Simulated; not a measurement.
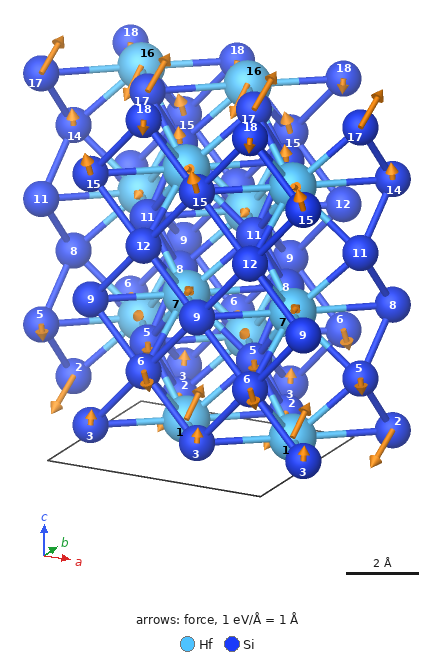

Starting geometry of a slab of composition HfSi2 (cut from the Cmcm phase) with the computed forces as orange arrows. A ball-and-stick model of the 2 × 1 repeat of the cell, outlined in the plane, without the vacuum (origin shifted), seen slightly off an axis.

The slab is the (0 0 1) face of HfSi2.

Level of theory: DFT PBEsol, scalar-relativistic, plane waves, PAW. (plane-wave cutoff 420 eV; k-point mesh 10 × 5 × 1; occupations gaussian; smearing width 0.1 eV; no spin polarisation; dipole correction; atoms relaxed in a fixed cell; force threshold 0.02 eV/Å; at most 60 steps)

### What follows when this structure is relaxed?

It isn't relaxed: the largest force vector, on Si atoms, is 1.41 eV/Å. The final displacements follow the starting forces only in part (cosine between the two patterns 0.80). The energy falls by 0.559 eV per cell of the calculation in 3 accepted moves (4 points after the start). The largest force component goes from 1.1 to 0.02 eV/Å. The line search rejected the trial step at point 3 of the run, counted from 0. The largest moves relative to the structure's centre, 0.26 Å, are those of Si atoms. By element the largest moves are Si 0.26 Å, Hf 0.08 Å. The cell stays as it was. Near-neighbour distances that change, for instance: Hf–Si 2.931 → 2.746 Å, Hf–Hf 3.511 → 3.377 Å, Hf–Si 2.672 → 2.771 Å, Si–Si 2.576 → 2.487 Å. Among the angles between lasting bonds that change: Hf–Si–Hf 77.0° → 83.3°, Si–Si–Si 90.2° → 94.4°, Hf–Si–Hf 86.2° → 82.4°.

Cost: a run of the PBEsol relaxation behind this (18 atoms in its input) took 4 min of wall time on 4 threads of Intel Xeon at 2.8 GHz (Skylake/Cascade Lake), with a peak memory of 2.7 GiB. The command was `dft run input.yaml --threads 4 --pin off --max-ram 10240MiB --backend cpu --events-out ev --progress --plain --runs-dir out`. The host was shared, so the time is rough. The program was a development build.
